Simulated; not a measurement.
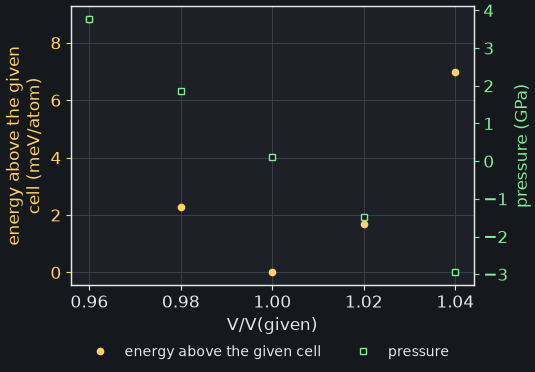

**Figure.** Energy above the given cell and pressure against V/V(given) for LaCu₂, space group P6/mmm (No. 191) (cell built by us, not taken from a database).

V(given) is 18.99 Å³/atom.

The energy above the given cell is 8.83 meV/atom at V/V(given) 0.96 and 7.00 meV/atom at 1.04; the lowest computed point is at V/V(given) 1.00 (0.00 meV/atom), and no other minimum shows. The pressure falls from 3.77 GPa at V/V(given) 0.96 to −2.95 GPa at 1.04, and changes sign near 1.00. The bulk modulus is 82.9 GPa. The bulk modulus pressure slope is 3.27. The gap on the k mesh is 0 eV.

Computed with an electronic-structure code: plane-wave density functional theory, PAW datasets, Gaussian smearing 0.05 eV: equation of state, the given zero-pressure cell scaled in volume with shape and atoms relaxed (as far as symmetry leaves them free). Level: LDA, no spin polarisation. The state reached is without moments.

exact exchange fraction 0; fraction rule fixed; exchange screening 0 1/Å; wave cutoff 420 eV; k mesh 8×8×6.

Starting cell:
```cif
data_structure
_symmetry_space_group_name_H-M 'P 1'
_symmetry_Int_Tables_number 1
_cell_length_a 4.2273
_cell_length_b 4.2273
_cell_length_c 3.6819
_cell_angle_alpha 90.000
_cell_angle_beta 90.000
_cell_angle_gamma 120.000
_cell_volume 56.98
loop_
_atom_site_label
_atom_site_type_symbol
_atom_site_fract_x
_atom_site_fract_y
_atom_site_fract_z
_atom_site_occupancy
La1 La 0.00000 0.00000 0.00000 1
Cu1 Cu 0.33333 0.66667 0.50000 1
Cu2 Cu 0.66667 0.33333 0.50000 1
```

Note: no spin-orbit coupling, which matters for these elements.

Time and hardware: 5 of the runs behind this (LDA fixed-volume relaxation; inputs of 3 atoms) took 4.1 to 5.6 s of wall time each (median 5.3 s), on 4 threads of Arm Neoverse V1. Launch command: `dft run input.yaml --threads 4 --pin off --max-ram 6144MiB --backend cpu --events-out ev --progress --plain --runs-dir out`. The hosts were shared, so the times are rough. The program was a development build.
